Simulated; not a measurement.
Consider TiSi.

The calculation's input:

```
crystal:
  lattice:
    - [-1.7846890152, 1.7846890152, 9.4051826832]
    - [1.7846890152, -1.7846890152, 9.4051826832]
    - [1.7846890152, 1.7846890152, -9.4051826832]
  atoms:
    - { symbol: Ti, position: [0.9469328179, 0.4469328179, 0.5] }
    - { symbol: Ti, position: [0.8030671821, 0.8030671821, 0.0] }
    - { symbol: Ti, position: [0.5530671821, 0.0530671821, 0.5] }
    - { symbol: Ti, position: [0.1969328179, 0.1969328179, 0.0] }
    - { symbol: Si, position: [0.0830473018, 0.5830473018, 0.5] }
    - { symbol: Si, position: [0.6669526982, 0.6669526982, 0.0] }
    - { symbol: Si, position: [0.4169526982, 0.9169526982, 0.5] }
    - { symbol: Si, position: [0.3330473018, 0.3330473018, 0.0] }
basis:
  ecutwfc: 420
kpoints:
  mp_grid: { grid: [12, 12, 12] }
hamiltonian:
  xc: pbe
scf:
  occupations: { method: gaussian, width: 0.1 }
output:
  forces: true
  stress: true
  eigenvalues: true
  write_density: true
  write_potential: true
  elf: true
  volumetric_format: npy
relax:
  adjacent_minimum: "off"
  f_tol: 0.01
  max_steps: 80
  cell: { stress_tol: 0.05 }
```

Launched as:

```sh
dft run input.yaml --threads 1 --pin off --max-ram 2560MiB --backend cpu --events-out ev --progress --plain --runs-dir out
```

Below, planes, directions and counts refer to the conventional cell (a = 3.57 Å, b = 3.57 Å, c = 18.81 Å, α = 90.00°, β = 90.00°, γ = 90.00°).

The fields are those of the relaxed geometry.

Space group I4₁/amd; a generated structure, not necessarily the stable one; computed without spin polarisation.

Level of theory: DFT PBE, scalar-relativistic, plane waves, PAW.

Q: What will maps of the valence pseudo-density and electron localisation function show?

A: Si–Si (2.39 Å): ρ at the midpoint is about 0.46 e/Å³; the ELF peaks at about 0.75 between the atoms.
Ti–Si (2.56 Å): ρ at the midpoint is about 0.31 e/Å³; the ELF peaks at about 0.75 in the valence shell of Si, 0.9 Å from its nucleus, and is about 0.35 at the midpoint.
Ti–Si (2.79 Å): the density is about 0.25 e/Å³ at the midpoint; the ELF peaks at about 0.60 in the valence shell of Si, 1.0 Å from its nucleus, and is about 0.35 at the midpoint.

Q: Does the calculation make it a metal, or give it a gap?

A: It has no gap at the Fermi level at this level of theory.

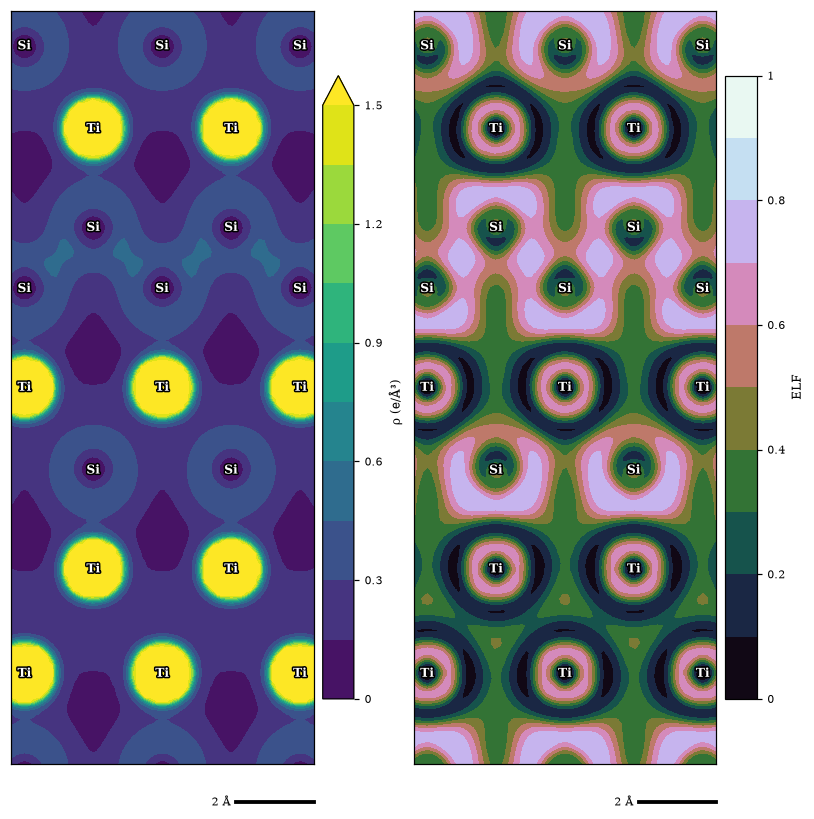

Computed valence pseudo-density and electron localisation function on the (100) plane of the conventional cell, in this order. 

In a PAW calculation such maps are meaningful between the atoms, not at the nuclei.

Timing: a run of the PBE cell relaxation behind this (8 atoms in its input) took 4 min of wall time on one thread of Intel Xeon at 2.7 GHz, with a peak memory of 0.85 GiB. The host was shared, so the time is rough. The program was a development build.
